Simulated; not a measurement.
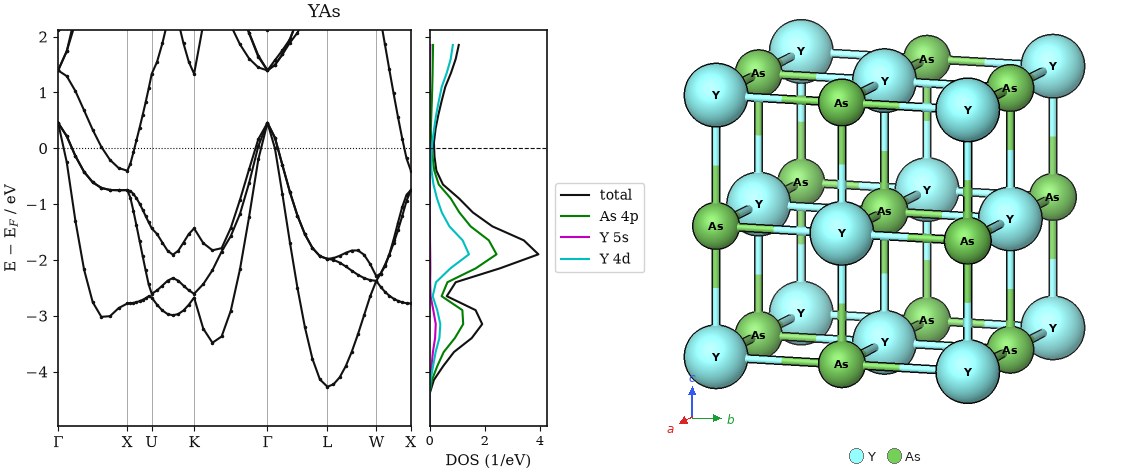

Band structure and density of states of YAs, space group Fm-3m, 2 atoms in the cell, a structure borrowed from another compound, beside the structure. Level of theory: DFT with PBE, PAW plane waves, no spin polarisation, 10×10×10 k mesh, 420 eV cutoff, Fermi-Dirac smearing of 0.1 eV. Energies are counted from the Fermi level. The path runs straight from each named point to the next. The partial curves are projected on Löwdin-orthogonalised atomic shells.

A metal: 4 bands cross the Fermi level along this path. Bands cross the Fermi level on Γ–X, X–U, K–Γ, Γ–L and W–X, and not on U–K and L–W. The density of states at the Fermi level is about 0.17 per eV and cell (mean within 0.25 eV), or 0.084 per atom. By projected weight, the states within 0.3 eV of the Fermi level are Y 4d (50 %) and As 4p (50 %).

The structure was built from a prototype or by substitution, so it need not be a known phase.

Run time: the run behind this (2 atoms in its input) needed 13 s of wall time on one thread (processor not recorded). The program was a development build.
